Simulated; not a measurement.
Input

```
crystal:
  lattice:
    - [0.0450658038, 3.4250010867, 3.4250010867]
    - [3.4250010867, 0.0450658038, 3.4250010867]
    - [3.4250010867, 3.4250010867, 0.0450658038]
  atoms:
    - { symbol: Sn, position: [0.0, 0.0, 0.0] }
    - { symbol: Mg, position: [0.2492943644, 0.2492943644, 0.2492943644] }
    - { symbol: Mg, position: [0.7507056356, 0.7507056356, 0.7507056356] }
kpoints:
  mp_grid: { grid: [6, 6, 6] }
  band_path:
    path:
      - [0.0, 0.0, 0.0]
      - [0.5, 0.0, 0.5]
      - [0.625, 0.25, 0.625]
      - [0.375, 0.375, 0.75]
      - [0.5, 0.5, 0.5]
      - [0.5, 0.25, 0.75]
      - [0.0, 0.5, 0.5]
    npoints: 1
hamiltonian:
  xc: pbe
scf:
  occupations: { method: fermi_dirac, width: 0.02 }
  n_extra_bands: 4
output:
  forces: true
  stress: true
  eigenvalues: true
  write_density: true
  write_potential: true
  elf: true
  volumetric_format: npy
```

Command:

```sh
dft run input.yaml --threads 4 --pin off --max-ram 4608MiB --backend cpu --events-out ev --progress --plain --runs-dir out
```

Below, planes, directions and counts refer to the conventional cell (a = 4.78 Å, b = 4.78 Å, c = 11.94 Å, α = 90.00°, β = 90.00°, γ = 120.00°).

Space group R-3m; started from the antifluorite prototype, which need not be the ambient phase; changed on purpose from its base cell (shear 111 strain +2.0%).

Level of theory: DFT, PBE, plane waves, PAW.

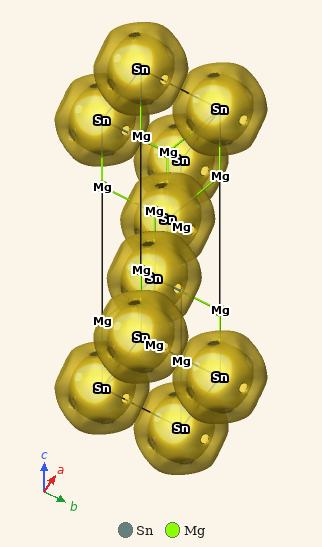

Mg2Sn. Isosurface of the ELF at 0.55 (yellow), seen at an oblique angle. Only the valence region is drawn (cores and ρ < 0.01 e/Å³ removed). Sticks mark near contacts.

> Identify the bonds, lone pairs and shells in this picture.

The surface consists of three regions wrapped around Sn (the valence shell of each), counted in one cell of 9 atoms. Regions shared between cells count once. Profiles from the grid: Mg–Sn (2.94 Å): the ELF peaks at about 0.70 in the valence shell of Sn, 1.5 Å from its nucleus, and is about 0.65 at the midpoint. Mg–Sn (2.98 Å): the ELF peaks at about 0.65 in the valence shell of Sn, 1.6 Å from its nucleus, and is about 0.65 at the midpoint.

Cost: the PBE single point behind this (3 atoms in its input) needed 2.8 s on 4 threads of Intel Xeon at 2.5 GHz (Skylake/Cascade Lake), with a peak memory of 0.41 GiB. The host was shared, so the time is rough. The program was a development build.
